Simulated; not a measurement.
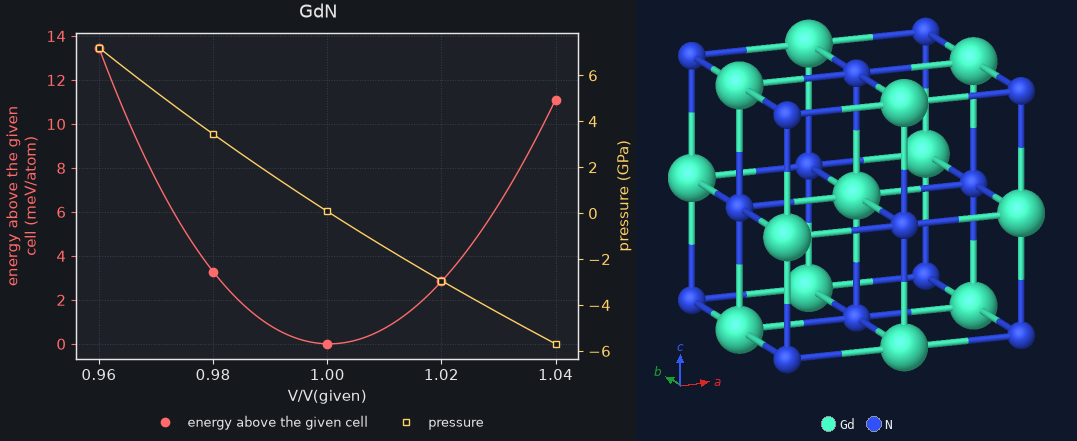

Caption: Energy above the given cell and pressure against V/V(given) for GdN, space group Fm-3m (No. 225) (cell built by us, not taken from a database). The conventional cell is drawn beside the plot.

V(given) is 15.40 Å³/atom.

A third-order Birch–Murnaghan fit gives V0 = 15.40 Å³/atom, B0 = 159 GPa and B′ = 4.9. The energy above the given cell is 13.47 meV/atom at V/V(given) 0.96 and 11.11 meV/atom at 1.04; the lowest computed point is at V/V(given) 1.00 (0.00 meV/atom). The pressure falls from 7.2 GPa at V/V(given) 0.96 to −5.7 GPa at 1.04, and changes sign near 1.00.

Computed with an electronic-structure code: plane-wave density functional theory, PAW datasets, Gaussian smearing 0.05 eV: equation of state, the given cell scaled in volume with shape and atoms relaxed at each volume (as far as symmetry leaves them free); third-order Birch-Murnaghan fit. Level: HSE06, collinear spin. The state reached is ferromagnetic.

```
    setting   value
    PAW set  soft_2
wave cutoff  420 eV
     k mesh   8×8×8
```

Cell as given: a = 3.518 Å, b = 3.518 Å, c = 3.518 Å, α = 60.00°, β = 60.00°, γ = 60.00°; 2 atoms.

Note: filled bands differ between k-points; not tested for a lower state; state of the open shells carried from another run; stress loosely converged; the mesh of this hybrid run is coarse for a metal.

Timing: 5 of the runs behind this (HSE06 single point; inputs of 2 atoms) took 37 s to 3.6 min of wall time each (median 39 s), on 4 threads of Arm Neoverse V2. Launch command: `dft run input.yaml --threads 4 --pin off --max-ram 8192MiB --backend cpu --events-out ev --progress --plain --runs-dir out`. The hosts were shared, so the times are rough. The program was a development build.
